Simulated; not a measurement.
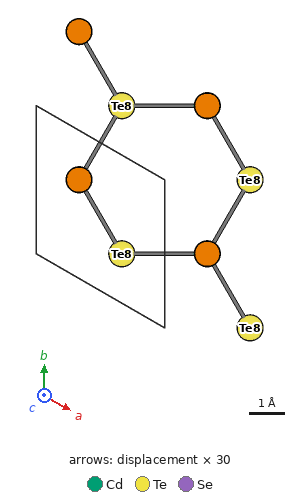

This is a relaxation of a crystal of Cd3TeSe2 (a generated structure, set up in P6_3mc) (coarse preliminary run). The starting structure is drawn; orange arrows show the displacements (the part carried along by the change of the cell is left out), magnified 30 times.

Style: ball-and-stick. Shown: the cell of the calculation, repeated 2 × 2 × 1 with one cell outlined, along the c axis.

All numbers below come from an electronic-structure code, DFT PBE, scalar-relativistic, plane waves, PAW.

The input:
```yaml
crystal:
  lattice:
    - [4.24523053, 0.0, 0.0]
    - [-2.12261527, 3.67647749, 0.0]
    - [0.0, 0.0, 20.89718399]
  atoms:
    - { symbol: Cd, position: [0.33333333, 0.66666667, 0.00012152] }
    - { symbol: Cd, position: [0.33333333, 0.66666667, 0.33345485] }
    - { symbol: Cd, position: [0.33333333, 0.66666667, 0.66678819] }
    - { symbol: Cd, position: [0.66666667, 0.33333333, 0.16678819] }
    - { symbol: Cd, position: [0.66666667, 0.33333333, 0.50012152] }
    - { symbol: Cd, position: [0.66666667, 0.33333333, 0.83345485] }
    - { symbol: Te, position: [0.33333333, 0.66666667, 0.45821181] }
    - { symbol: Te, position: [0.66666667, 0.33333333, 0.95821181] }
    - { symbol: Se, position: [0.33333333, 0.66666667, 0.12487848] }
    - { symbol: Se, position: [0.33333333, 0.66666667, 0.79154514] }
    - { symbol: Se, position: [0.66666667, 0.33333333, 0.29154514] }
    - { symbol: Se, position: [0.66666667, 0.33333333, 0.62487848] }
basis:
  ecutwfc: 420
kpoints:
  mp_grid: { grid: [6, 6, 1] }
hamiltonian:
  xc: pbe
scf:
  occupations: { method: gaussian, width: 0.1 }
  lower_state_search: "off"
output:
  forces: true
  stress: true
  eigenvalues: true
relax:
  adjacent_minimum: "off"
  f_tol: 0.04
  max_steps: 70
  cell: { stress_tol: 0.4 }
```

Command:
```bash
dft run input.yaml --threads 1 --pin off --max-ram 2560MiB --backend cpu --events-out ev --progress --plain --runs-dir out
```

> Which element moves most?

Cadmium: up to 0.15 Å, against 0.09 Å for selenium.

> What did the optimiser do to the structure, and how much energy did it gain?

After 2 accepted moves (3 points after the start) the energy has fallen by 1.789 eV per cell of the calculation. Largest force component: 1.1 eV/Å at the start, 0.014 eV/Å at the end. Pressure: 9.96 GPa at the start and 0.19 GPa at the end. The SCF was repeated once at an unchanged geometry on a basis and grid sized afresh for the cell, which shifted the energy by 8.6 meV per cell of the calculation at most. The largest moves relative to the cell, 0.15 Å, are those of Cd1 and Cd5. Cd1 goes along +c. By element the largest moves are Cd 0.15 Å, Se 0.09 Å, Te 0.03 Å. The drawn cell changes as follows: a = b 4.245 → 4.474 Å (+5.4 %), c 20.897 → 21.960 Å (+5.1 %); the volume changes by +16.7 %. Among the contacts that change: Cd2–Te7 2.607 → 2.861 Å, Cd1–Te8 2.603 → 2.809 Å, Cd2–Se11 2.603 → 2.712 Å, Cd3–Se10 2.607 → 2.689 Å. Bond angles that change, for instance: Te7–Cd5–Te7 109.3° → 105.6°, Cd5–Te7–Cd5 109.3° → 105.6°, Cd2–Te7–Cd5 109.7° → 113.1°. The space group stays P6_3mc (No. 186).

The PBE cell relaxation behind this (12 atoms in its input) took 1.8 min of wall time on one thread of AMD EPYC 7R43 (Zen 3), with a peak memory of 0.83 GiB. The host was shared, so the time is rough. The program was a development build.
